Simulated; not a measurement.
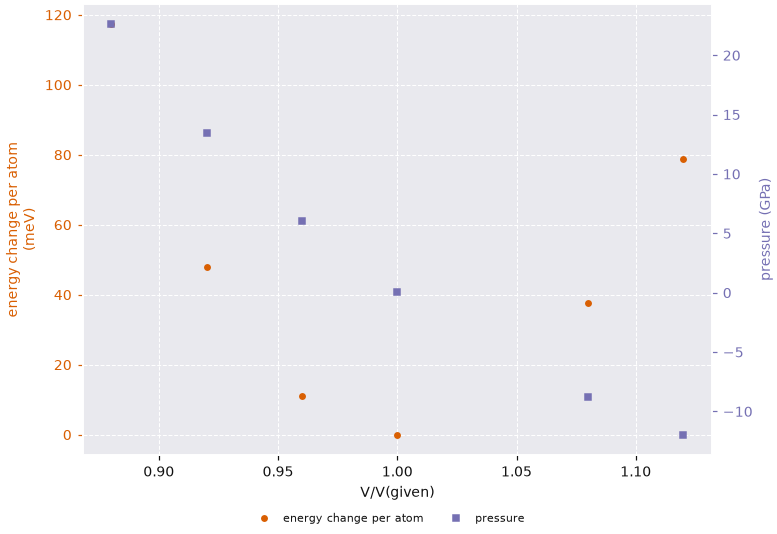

The plot gives the computed energy change per atom and pressure against V/V(given) for Mn, space group Fd-3m (No. 227).

The given structure:
```
Mn
1.0
     0.00000    2.49664    2.49664
     2.49664    0.00000    2.49664
     2.49664    2.49664    0.00000
Mn
2
Direct
  0.12500 0.12500 0.12500
  0.87500 0.87500 0.87500
```

Computed with an electronic-structure code: plane-wave DFT, scalar-relativistic PAW made under PBE with cores redone for the functional, no dispersion; the given relaxed cell is scaled uniformly, energy at zero smearing counts from the unscaled cell, pressure at the given Fermi-Dirac smearing is positive in compression. Level: RPBE, no spin polarisation.

wave cutoff 420 eV; smearing width 0.1 eV; k mesh 12×12×12.

V(given) is 15.56 Å³/atom.

The point at V/V(given) 1.04 is left out of the plot. What does the calculation give there?

| V/V(given) | energy change per atom (meV) | pressure (GPa) |
| --- | --- | --- |
| 1.04 | 10 | −4.83 |

Limits of the calculation: held non-magnetic: a magnetic state may lie lower.

Run times: 7 timed runs behind this (RPBE equation of state; inputs of 2 atoms) took 1.8 to 2.4 s of wall time each (median 1.9 s), on 2 threads (processor not recorded). The program was a development build.
